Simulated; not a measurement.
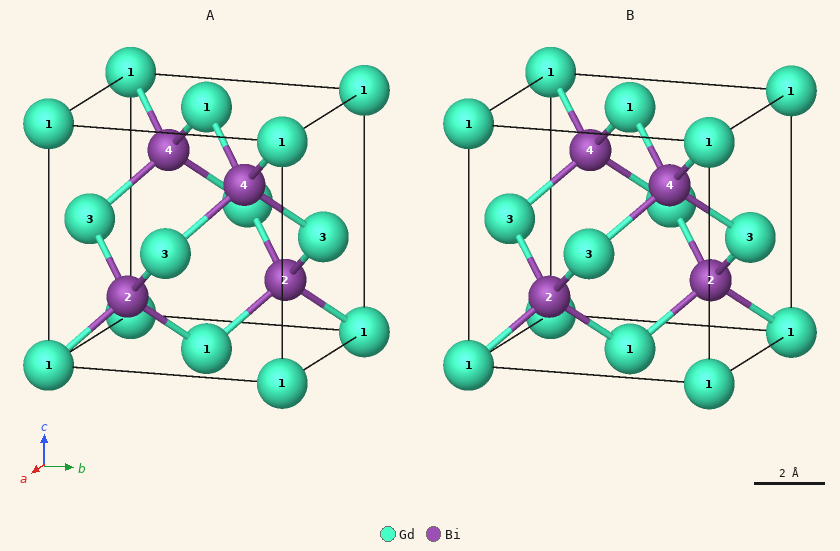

Two geometries of crystalline GdBi (built on the zincblende type): one is the relaxed structure, the other was perturbed away from it. Style: ball-and-stick. Shown: the conventional cell (2 times the calculation's cell), slightly off an axis. Lengths and directions refer to the drawn axes.

Method: DFT r2SCAN, scalar-relativistic, plane waves, PAW. (plane-wave cutoff 500 eV; k-point mesh 8 × 8 × 4; occupations gaussian; smearing width 0.05 eV; collinear spin)

**Which one is perturbed?**

Structure B is the perturbed one. The cell is strained by +3.0 % along b and none across it (volume +3.0 %), the atoms keeping their fractional coordinates. No relaxation follows. Some distances before and after: Bi–Gd 3.080 → 3.111 Å. The space group (tolerance 0.01 Å) goes from F-43m (No. 216) to I-4m2 (No. 119). The energy rises by 5.0 meV per atom. The pressure goes from 0.0 to −1.0 GPa. The principal stresses (compression positive) are −1.1 GPa along b and −0.9 GPa across it. All forces vanish by symmetry. The absolute magnetisation stays at 14.77 μB per cell.

Wall times with 4 atoms in the input: r2SCAN single point, 66 s; r2SCAN fixed-volume relaxation, 73 s. They ran on 2 threads of AMD EPYC 7R13 (Zen 3). This isn't a like-for-like benchmark. The hosts were shared with other jobs. The program was a development build.
